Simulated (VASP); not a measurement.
**SrTiO3: a failed or faulty run and its cure**

System: SrTiO3 (Pm-3m, 5 atoms in the cell).
Method of run 1: DFT, plane waves, PAW, settings varied from a PBE run (VASP 6.6.1).

The structure was built on a prototype by a generator; it need not be a known phase. Some settings of this run were made unusual or wrong on purpose. The geometry comes from this level: r2SCAN (a point of a series of strains). 

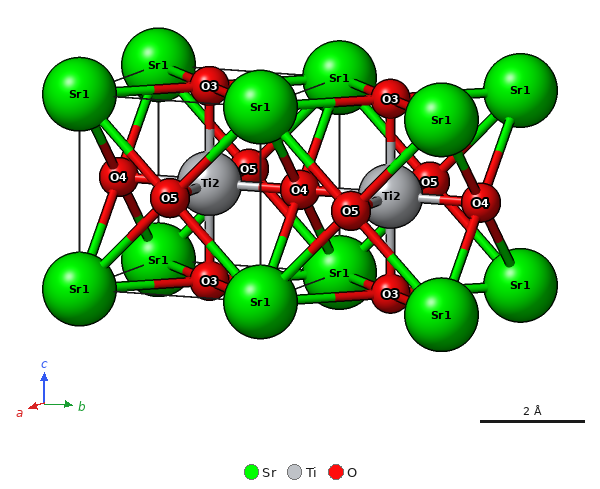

Figure 1. The input geometry (ball-and-stick view of the cell of the calculation, repeated 1 × 2 × 1, seen slightly off an axis; atoms are numbered from 1 in the order of the input).

## INCAR, run 1
```
ENCUT = 520.000000
SIGMA = 0.020000
EDIFF = 1.00e-07
GGA = PE
PREC = Accurate
IBRION = -1
ISIF = 2
ISMEAR = -1
NBANDS = 28
NSW = 0
LASPH = .TRUE.
LCHARG = .FALSE.
LWAVE = .FALSE.
LREAL = .FALSE.
NELM = 98
NELECT = 37
```

## KPOINTS, run 1
```
KPOINTS created by Atomic Simulation Environment
0
Gamma
6 6 6
0 0 0
```

## POSCAR, run 1
```
Sr Ti O
 1.0000000000000000
     3.8287144715000001    0.0000000000000000    0.0000000000000000
     0.0000000000000000    3.8287144715000001    0.0000000000000000
     0.0000000000000000    0.0000000000000000    3.8287144715000001
 Sr  Ti  O
   1   1   3
Cartesian
  0.0000000000000000  0.0000000000000000  0.0000000000000000
  1.9143572357499998  1.9143572357499998  1.9143572357499998
  1.9143572357499998  1.9143572357499998  0.0000000000000000
  1.9143572357499998  0.0000000000000000  1.9143572357499998
  0.0000000000000000  1.9143572357499998  1.9143572357499998
```

Command:
```bash
mpirun -np 1 vasp_std
```

Hardware: 1 CPU thread, shared host.

## OSZICAR and lines of OUTCAR (run 1)
```
N       E                     dE             d eps       ncg     rms          rms(c)
DAV:   1     0.383425666558E+03    0.38343E+03   -0.19276E+04  1120   0.145E+03
DAV:   2    -0.155548827861E+02   -0.39898E+03   -0.38438E+03  1288   0.418E+02
DAV:   3    -0.513285411931E+02   -0.35774E+02   -0.35127E+02  1480   0.121E+02
DAV:   4    -0.533279243562E+02   -0.19994E+01   -0.19925E+01  1720   0.235E+01
DAV:   5    -0.533758080053E+02   -0.47884E-01   -0.47861E-01  1496   0.333E+00    0.245E+01
DAV:   6    -0.492646434907E+02    0.41112E+01   -0.12749E+01  1500   0.456E+01    0.960E+00
DAV:   7    -0.492420620015E+02    0.22581E-01   -0.13914E+00  1480   0.730E+00    0.475E+00
DAV:   8    -0.492799248727E+02   -0.37863E-01   -0.56768E-01  1576   0.644E+00    0.209E+00
DAV:   9    -0.492406325679E+02    0.39292E-01   -0.26965E-01  1564   0.541E+00    0.995E-01
DAV:  10    -0.492322084667E+02    0.84241E-02   -0.45991E-02  1316   0.256E+00    0.311E-01
DAV:  11    -0.492327043380E+02   -0.49587E-03   -0.46137E-03  1420   0.777E-01    0.186E-01
DAV:  12    -0.492322787370E+02    0.42560E-03   -0.16559E-03  1464   0.426E-01    0.436E-02
DAV:  13    -0.492322896508E+02   -0.10914E-04   -0.10666E-04  1372   0.929E-02    0.145E-02
DAV:  14    -0.492323034982E+02   -0.13847E-04   -0.57983E-05  1492   0.498E-02    0.257E-02
DAV:  15    -0.492322926290E+02    0.10869E-04   -0.26438E-05  1572   0.402E-02    0.420E-03
DAV:  16    -0.492322927144E+02   -0.85313E-07   -0.89558E-07  1340   0.684E-03
   1 F= -.49232293E+02 E0= -.49223268E+02  d E =-.180486E-01
[... from OUTCAR:]
   NELECT =      37.0000    total number of electrons
 E-fermi :   1.8104
  free  energy   TOTEN  =       -49.2322927144 eV
  energy  without entropy=      -49.2142440806  energy(sigma->0) =      -49.22326840
```

### Diagnose this run and give a change of the input that cures it.

Some settings of this run were drawn to be unusual or wrong (NELM = 98; NELECT changed by -3 from the neutral count). It converged; results that depend on the unusual settings are not reference values.

A run of the same system that converges differs from this input as follows (lines with − go, lines with + come):
```diff
+NELM = 120
-NELM = 98
-NELECT = 37
```

## OSZICAR and lines of OUTCAR (run 2)
```
N       E                     dE             d eps       ncg     rms          rms(c)
DAV:   1     0.447849531649E+03    0.44785E+03   -0.21687E+04  1120   0.161E+03
DAV:   2    -0.566885280235E+01   -0.45352E+03   -0.43465E+03  1288   0.450E+02
DAV:   3    -0.476782490300E+02   -0.42009E+02   -0.41076E+02  1480   0.134E+02
DAV:   4    -0.498191928394E+02   -0.21409E+01   -0.21363E+01  1720   0.254E+01
DAV:   5    -0.498689300556E+02   -0.49737E-01   -0.49719E-01  1496   0.349E+00    0.291E+01
DAV:   6    -0.397471187689E+02    0.10122E+02   -0.49621E+01  1568   0.667E+01    0.162E+01
DAV:   7    -0.398648329806E+02   -0.11771E+00   -0.67402E+00  1384   0.197E+01    0.121E+01
[...]
       N       E                     dE             ncg
DAV:   1     0.141538508914E+04   -0.39449E+04      224
DAV:   2    -0.207685968742E+03   -0.16231E+04      228
DAV:   3    -0.396878229887E+03   -0.18919E+03      340
DAV:   4    -0.405388662934E+03   -0.85104E+01      304
DAV:   5    -0.405573567427E+03   -0.18490E+00      280
DAV:   6    -0.405578230207E+03   -0.46628E-02      320
DAV:   7    -0.405578294238E+03   -0.64031E-04      288
DAV:   8    -0.405578296647E+03   -0.24095E-05      288
DAV:   9    -0.405578296688E+03   -0.40593E-07      176
[... from OUTCAR:]
   NELECT =      40.0000    total number of electrons
 E-fermi :   5.0837
  free  energy   TOTEN  =       -39.8350474067 eV
  energy  without entropy=      -39.8350474067  energy(sigma->0) =      -39.83504741
```

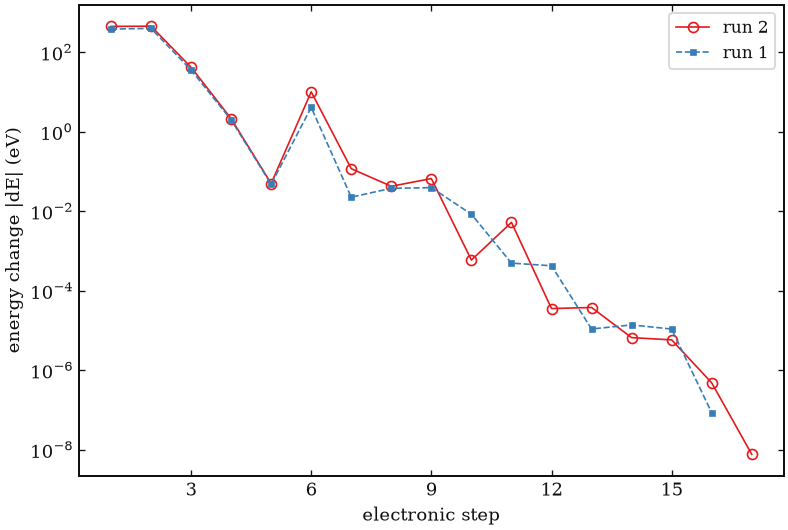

Figure 2. Convergence of the two runs: energy change |dE| against the electronic step. Run 2 takes 17 steps in all, and run 1 takes 16.

## The two runs side by side

| quantity | run 1 | run 2 |
| --- | --- | --- |
| outcome | converged | converged |
| free energy per atom (eV) | −9.8465 | −7.9670 |
| energy per atom, smearing taken to zero (eV) | −9.8447 | −7.9670 |
| gap on the mesh (eV) | – | 1.96 |
| pressure (GPa) | −51.95 | 17.79 |
| largest force (eV/Å) | 0.000 | 0.000 |
| SCF iterations | 16 | 17 |
| irreducible k-points | 20 | 20 |

The total energies belong to different systems, so their difference says nothing on which is more stable or more accurate. The pressure goes from −51.95 to 17.79 GPa. A charged cell is computed with a uniform neutralising background, so its energy and pressure depend on the cell and aren't those of a real crystal. The SCF takes 17 iterations against 16.

Notes on run 2: The cell is under a pressure of 17.8 GPa at this level, so it is not at its volume of zero pressure.

Run times: of two timed runs behind this (inputs of 5 atoms), the shorter took 35 s of wall time and the longer 44 s, on one MPI rank of Intel Xeon Platinum 8488C. Of these: PBE single point, 44 s. The machines were shared with other jobs.
